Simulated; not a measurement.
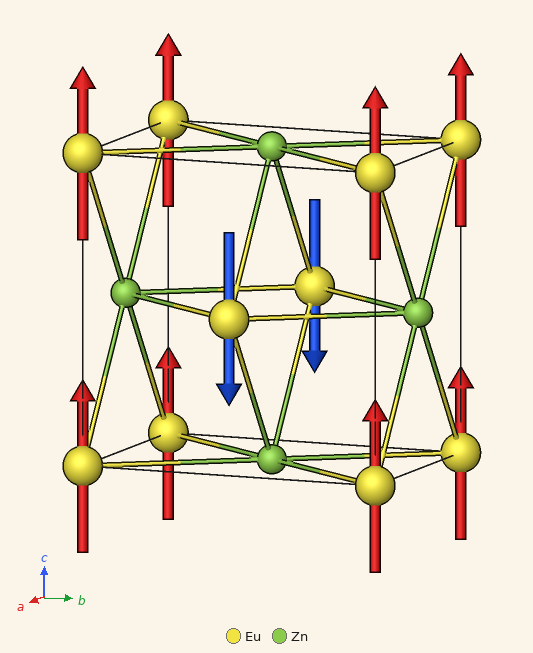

The figure gives a ball-and-stick picture of the atoms, viewed slightly off an axis. The edges of the cell (the run's own, in a reduced setting) are marked. Arrows are the site magnetic moments above 0.25 μB; longer means larger, and red and blue are up and down (without spin-orbit coupling the axis itself is arbitrary).

This is the state reached for EuZn. Computational set-up: DFT PBE, scalar-relativistic, plane waves, PAW, a 420 eV plane-wave basis, k-points about 0.24 Å⁻¹ apart, Gaussian smearing of 0.05 eV, collinear spins.

**Which kind of magnetic order is this?**

Antiferromagnetic (within this cell). Site moments: 1 Eu +6.8 μB and 1 Eu −6.8 μB. The net spin moment of the whole cell is 0.0 μB.

Its origin is a structure type known for this compound. It was relaxed at fixed volume with DFT PBE, scalar-relativistic, plane waves, PAW.

Cost: the PBE fixed-volume relaxation behind this (4 atoms in its input) took 2.9 min of wall time on 2 threads (processor not recorded). The program was a development build.
